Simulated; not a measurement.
## A series of single points on Ir

System: Ir (Pm-3m, 1 atom in the cell).
Method: DFT, LDA (PW92), plane waves (420 eV) with PAW, scalar-relativistic, no spin polarisation.

The 5 runs differ only in the geometry, by an even scaling of the cell at fixed fractional positions.

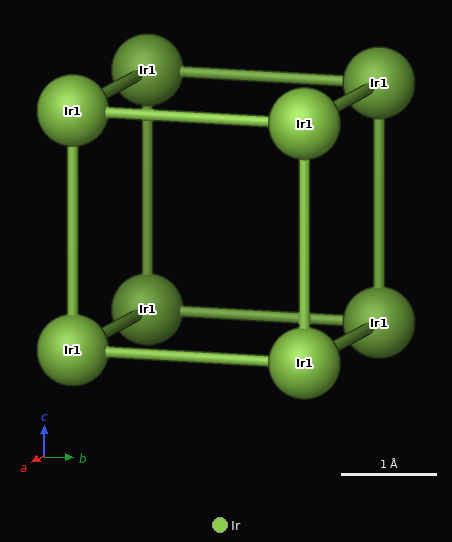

Figure 1. The structure of run 3 (ball-and-stick view of the cell of the calculation, seen slightly off an axis; atoms are numbered from 1 in the order of the input).

## Input of run 3
```yaml
crystal:
  lattice:
    - [2.5613111316, 0.0, 0.0]
    - [0.0, 2.5613111316, 0.0]
    - [0.0, 0.0, 2.5613111316]
  atoms:
    - { symbol: Ir, position: [0.0, 0.0, 0.0] }
hamiltonian:
  xc: lda
  pseudopotentials:
    kind: paw
    paw:
      Ir: "pseudopotentials/Ir.paw"
basis:
  ecutwfc: 420
  fft_grid_basis: typed
kpoints:
  mp_grid: { grid: [14, 14, 14], shift: [0, 0, 0] }
magnetization:
  spin_polarized: false
scf:
  occupations: { method: fermi_dirac, width: 0.1 }
  lower_state_search: "off"
output:
  stress: true
```

Run 4 differs from it as follows:
```diff
-    - [2.5613111316, 0.0, 0.0]
-    - [0.0, 2.5613111316, 0.0]
-    - [0.0, 0.0, 2.5613111316]
+    - [2.5937362337, 0.0, 0.0]
+    - [0.0, 2.5937362337, 0.0]
+    - [0.0, 0.0, 2.5937362337]
```

## Results, with one run withheld

| run | volume per atom (Å³) | free energy per atom, from the lowest run given (meV) | pressure (GPa) |
| --- | --- | --- | --- |
| 1 | 14.218 | 262.18 | 49.76 |
| 2 | 16.157 | 0.00 | −0.54 |
| 3 | 16.803 | 23.63 | −10.77 |
| 4 | 17.449 | ? | ? |
| 5 | 18.096 | 173.03 | −25.09 |

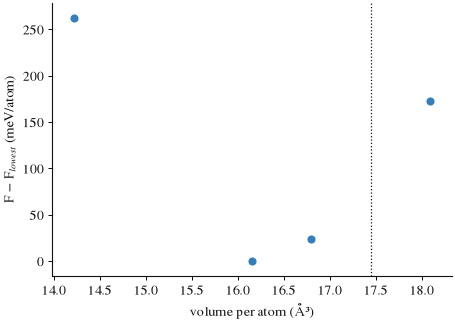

Figure 2. Free energy per atom of the runs given; the dotted line marks run 4.

Fit the runs given and predict run 4.

A quadratic polynomial in V^(−2/3) (the Birch–Murnaghan form), fitted to the 4 runs given, misses them by at most 1.24 meV per atom. With x = V^(−2/3) − 0.15609 Å⁻², it reads F = 1.1819 − 899 x + 1.3389e+06 x² (meV per atom). At run 4 it gives 82.07 meV per atom, and the run itself gives 83.96. The slope of the fit gives a pressure −dF/dV of −18.96 GPa there, and the run prints −18.81 GPa. The two needn't agree exactly: the fit is approximate, and the printed stress carries an error of its own. The fit has its minimum at 16.164 Å³ per atom, where V d²F/dV² gives 289 GPa: the bulk modulus at this level, since symmetry fixes the shape and the positions.

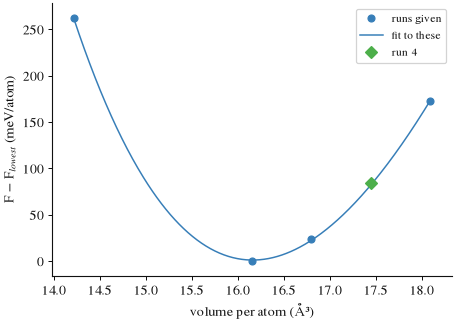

Figure 3. The fit and the withheld run.

## Output, shortened to warnings, some set-up lines, iterations and results (run 4)
```
Warning: [file] the record states the generating functional pbe (its physics header spells it `PBE`), which answers neither for hamiltonian.xc's functional nor for the lda family's — results may be inconsistent (PPs are generated against a specific XC)
Basis set: ecut = 420 eV, 341 PW (Γ)
Symmetry: 48 space group operations
k-points: 120 of 2744
Initial density: superposition of atomic densities (neutral atoms: chi_scale 0, normalization atom), corrected by the library's trained network
[...]
SCF iter   1: F=—  HF=-11662.243114 eV  |F-HF|=—  |Δ(HF+E_count)|=         —  Δρ=4.87e-3  dr2=1.85e-3  ethr=1.77e-3  ⟨swp⟩=4.9  Hψ=8193  notcnv=0
SCF iter   2: F=—  HF=-11662.243002 eV  |F-HF|=—  |Δ(HF+E_count)|=   1.12e-4  Δρ=2.46e-3  dr2=3.72e-4  ethr=1.09e-5  ⟨swp⟩=1.7  Hψ=2801  notcnv=0
SCF iter   3: F=—  HF=-11662.243028 eV  |F-HF|=—  |Δ(HF+E_count)|=   2.61e-5  Δρ=3.05e-4  dr2=1.02e-5  ethr=2.19e-6  ⟨swp⟩=2.1  Hψ=2036  notcnv=0
SCF iter   4: F=—  HF=-11662.243024 eV  |F-HF|=—  |Δ(HF+E_count)|=   3.57e-6  Δρ=5.57e-5  dr2=3.09e-7  ethr=6.01e-8  ⟨swp⟩=2.0  Hψ=2080  notcnv=0
SCF iter   5: F=-11662.243024 eV  HF=-11662.243024 eV  |F-HF|=3.53e-10  |Δ(HF+E_count)|=   4.53e-9  Δρ=4.44e-6  dr2=1.38e-9  ethr=1.81e-9  ⟨swp⟩=2.5  Hψ=2198  notcnv=0
SCF iter   6: F=-11662.243024 eV  HF=-11662.243024 eV  |F-HF|=1.27e-11  |Δ(HF+E_count)|=  4.82e-10  Δρ=1.02e-6  dr2=5.67e-11  ethr=8.15e-12  ⟨swp⟩=1.6  Hψ=4476  notcnv=0
SCF 1 converged in 6 iterations: F = -11662.243024 eV  dr2 = 5.67e-11
SCF converged after 6 iterations
Free energy (F): -11662.243024 eV
Harris-Foulkes:  -11662.243024 eV  (|F-HF|=1.27e-11)
Internal energy: -11662.193528 eV  (E = F + TS)
E sigma→0 (E₀):  -11662.218276 eV
Entropy (-TS):   -0.049496 eV (-49.496 meV/atom)
Fermi energy:    19.225131 eV
--- Per-component energies (eV) ---
  E_band       = -179.638007
  E_kinetic    = 620.557494
  E_local      = -1395.380539  (includes V_loc(G=0)·N_el)
  E_nonlocal   = 81.460541
  E_hartree    = 524.857244
  E_xc         = -264.396302
  E_vxc        = -297.244025  (∫ρ·V_xc dr)
  E_paw        = -8953.564993  (= ΣΔE_a)
  E_vpaw       = -238.745919  (= ΣTr[D̂ρ^β])
  E_aug_tail   = 0.000057  (compensation charges beyond the density's cutoff)
  E_ewald      = -2276.138633
  E_core_change = 0.411602  (= ΣΔE_core)
  E_smearing   = -0.049496  (= −TS)
  E_closure    = -0.000000  (closes the sum)
  Σ components = -11662.243024   (vs F -11662.243024, Δ=0.00e0)
--- Stress (GPa, compression-positive) ---
      -18.811494       0.000000      -0.000000
        0.000000     -18.811494       0.000000
        0.000000       0.000000     -18.811494
  P = ⅓ Tr σ = -18.8115 GPa (-188.115 kbar)
```

The program warns: the PAW datasets were made with another functional. Spin–orbit coupling is left out, which matters for Ir.

Timing: 5 timed runs behind this took 0.66 to 0.72 s of wall time each (median 0.7 s), on 2 threads of Arm Neoverse V2. The hosts were shared, so the times are rough. The program was a development build.
